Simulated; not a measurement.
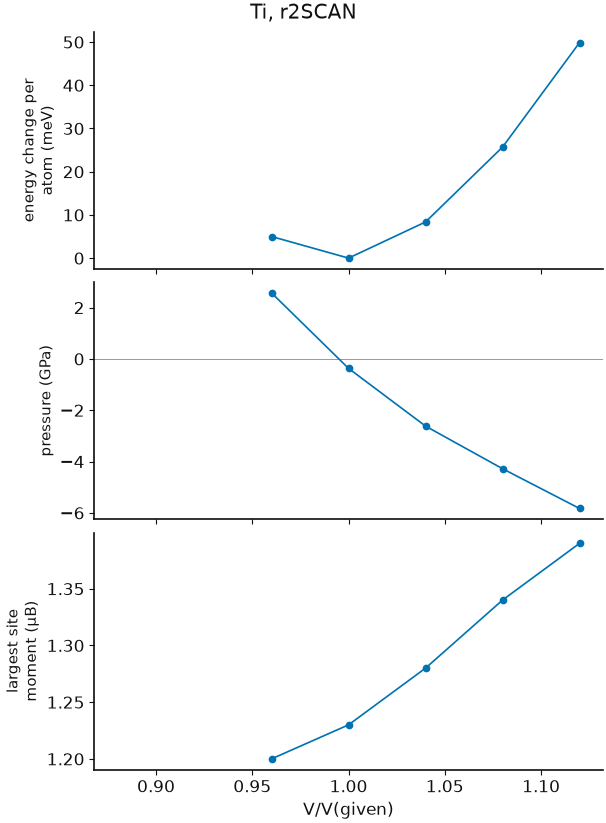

Plotted: energy change per atom, pressure and largest site moment against V/V(given) for Ti, space group Pm-3m (No. 221).

Cell as given: a = 2.690 Å, b = 2.690 Å, c = 2.690 Å, α = 90.00°, β = 90.00°, γ = 90.00°; 1 atom.

How it was computed, with an electronic-structure code: plane-wave DFT, scalar-relativistic PAW made under PBE with cores redone for the functional, no dispersion; the given relaxed cell is scaled uniformly, energy at zero smearing counts from the unscaled cell, pressure at the given Fermi-Dirac smearing is positive in compression. Level: r2SCAN, spin-polarised. The state reached is ferromagnetic.

| setting | value |
| --- | --- |
| wave cutoff | 500 eV |
| smearing width | 0.05 eV |
| k mesh | 13×13×13 |

V(given) is 19.46 Å³/atom.

The points at V/V(given) 0.88 and 0.92 are left out of the plot. What values does the calculation give there?

```
V/V(given)  energy change per atom (meV)  pressure (GPa)  largest site moment (μB)
      0.88                         66.60           10.82                      1.14
      0.92                         25.64            6.19                      1.16
```

Note: search for a lower magnetic state is off.

Cost: 7 timed runs behind this (r2SCAN equation of state) took 5.8 to 9.8 s of wall time each (median 6.8 s), on 2 threads of Intel Xeon Platinum 8259CL (Skylake/Cascade Lake). Launch command: `dft run input.yaml --threads 2 --pin off --max-ram 6144MiB --backend cpu --events-out ev --progress --plain --runs-dir out`. The hosts were shared, so the times are rough. The program was a development build.
